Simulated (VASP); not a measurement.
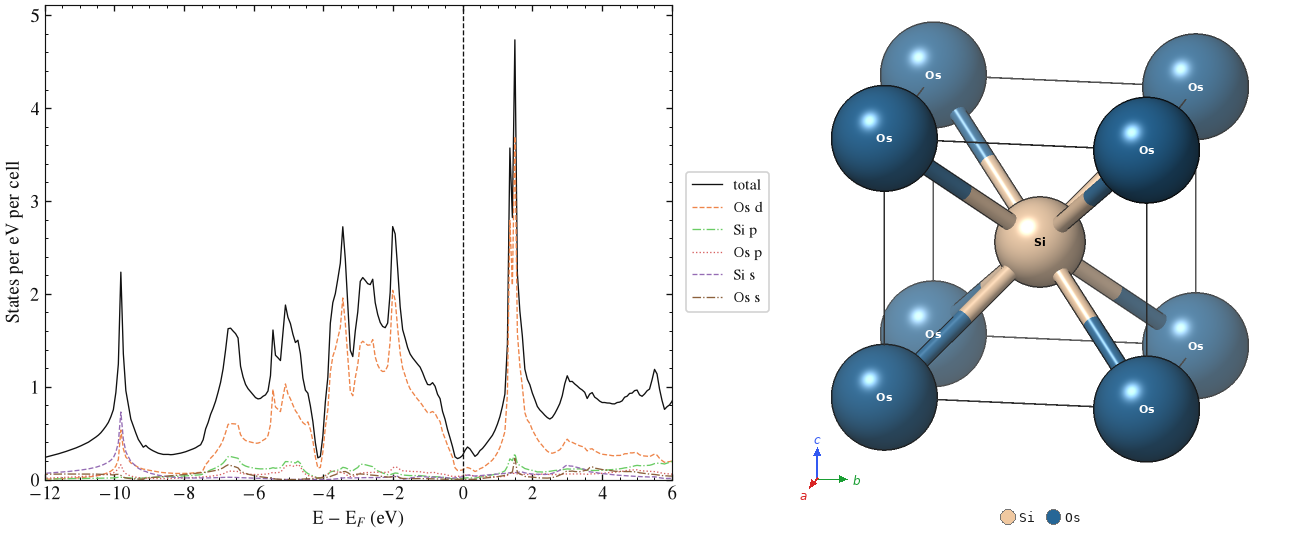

Density of states of CsCl-type OsSi, space group Pm-3m, 2 atoms in the cell (cubic a = 2.959 Å), beside the structure. Computed with VASP 6.6.1: PBE, VASP PAW PBE potentials, release 64 (Si, Os), no spin polarisation, no spin-orbit coupling, 14×14×14 k mesh in the self-consistent step, 520 eV cutoff, Fermi-Dirac smearing of 0.05 eV. Energies are counted from the Fermi level. The partial curves are projected inside the PAW spheres; the rest of the total lies in parts that aren't drawn and between the spheres.

It is a metal. The density of states at the Fermi level is about 0.28 per eV and cell (mean within 0.25 eV), or 0.14 per atom. By projected weight, the states within 0.3 eV of the Fermi level are Os d (59 %), Os p (19 %) and Si s (15 %). The tallest peak in the window is at 1.5 eV; by projected weight it is Os d (83 %).

The density of states was taken on a 21×21×21 mesh with the tetrahedron method. Spin-orbit coupling is left out, which matters for Os. The cell was built from a prototype, and whether it is the stable form of this composition wasn't checked.

Timing: the VASP run behind this (2 atoms in its input) needed 44 s of wall time on one MPI rank of Intel Xeon Platinum 8259CL (Skylake/Cascade Lake). Command: `mpirun -np 1 vasp_std > vasp.out`. The host was shared, so the time is rough.
